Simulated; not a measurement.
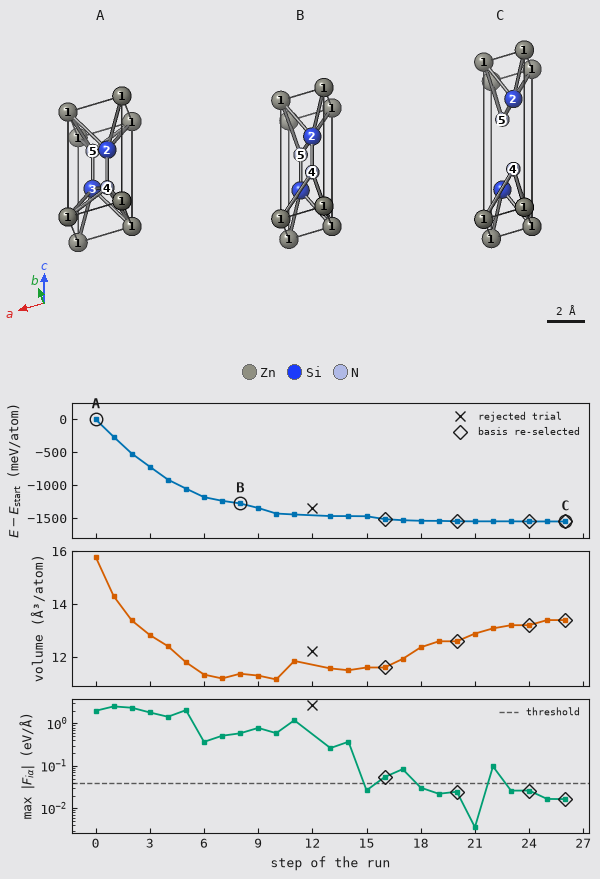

Frames of a relaxation of solid ZnSi2N2 (a generated structure, set up in P-3m1) (coarse preliminary run), marked on the history of the run. Style: ball-and-stick. Shown: the cell of the calculation, from a free direction.

Level of theory: DFT PBE, scalar-relativistic, plane waves, PAW.

Input file:
```yaml
crystal:
  lattice:
    - [3.81248708, 0.0, 0.0]
    - [-1.90624354, 3.30171067, 0.0]
    - [0.0, 0.0, 6.27180292]
  atoms:
    - { symbol: Zn, position: [0.0, 0.0, 0.0] }
    - { symbol: Si, position: [0.33333333, 0.66666667, 0.62] }
    - { symbol: Si, position: [0.66666667, 0.33333333, 0.38] }
    - { symbol: "N", position: [0.33333333, 0.66666667, 0.25999999] }
    - { symbol: "N", position: [0.66666667, 0.33333333, 0.74000001] }
basis:
  ecutwfc: 420
kpoints:
  mp_grid: { grid: [6, 6, 4] }
hamiltonian:
  xc: pbe
scf:
  occupations: { method: gaussian, width: 0.1 }
  lower_state_search: "off"
output:
  forces: true
  stress: true
  eigenvalues: true
relax:
  adjacent_minimum: "off"
  f_tol: 0.04
  max_steps: 70
  cell: { stress_tol: 0.4 }
```

Launched with:
```bash
dft run input.yaml --threads 1 --pin off --max-ram 2560MiB --backend cpu --events-out ev --progress --plain --runs-dir out
```

### What happens along the run?

After 21 accepted moves (26 points after the start) the energy has fallen by 1547 meV per atom. Largest force component: 2 eV/Å at the start, 0.017 eV/Å at the end. The pressure goes from −13.41 to −0.05 GPa. The line search rejected the trial step at point 12 of the run, counted from 0. The SCF was repeated 4 times at an unchanged geometry on a basis and grid sized afresh for the cell, which shifted the energy by 43.6 meV per atom at most. The largest moves relative to the cell, 1.27 Å, are those of Si2 and Si3. Si2 goes along +c. By element the largest moves are Si 1.27 Å, N 0.46 Å. Zn stays in place. The drawn cell changes as follows: a = b 3.812 → 2.870 Å (−24.7 %), c 6.272 → 9.396 Å (+49.8 %); the volume changes by −15.1 %. Some distances before and after: Si2–Si3 2.667 → 5.076 Å, Si2–N4 2.258 → 4.191 Å, Si2–Si2 3.812 → 2.870 Å, Zn1–N4 2.739 → 3.345 Å. The space group stays P-3m1 (No. 164). Energy changes below include the shifts from bases selected anew. From step 0 to 8: N atoms move most (0.85 Å), volume −28.0 %, energy −1274 meV per atom. From step 8 to 26: Si atoms move most (0.70 Å), volume +17.8 %, energy −273 meV per atom.

Timing: the PBE cell relaxation behind this (5 atoms in its input) took 1.7 min of wall time on one thread of Intel Xeon at 2.7 GHz, with a peak memory of 0.4 GiB. The host was shared, and the program was a development build.
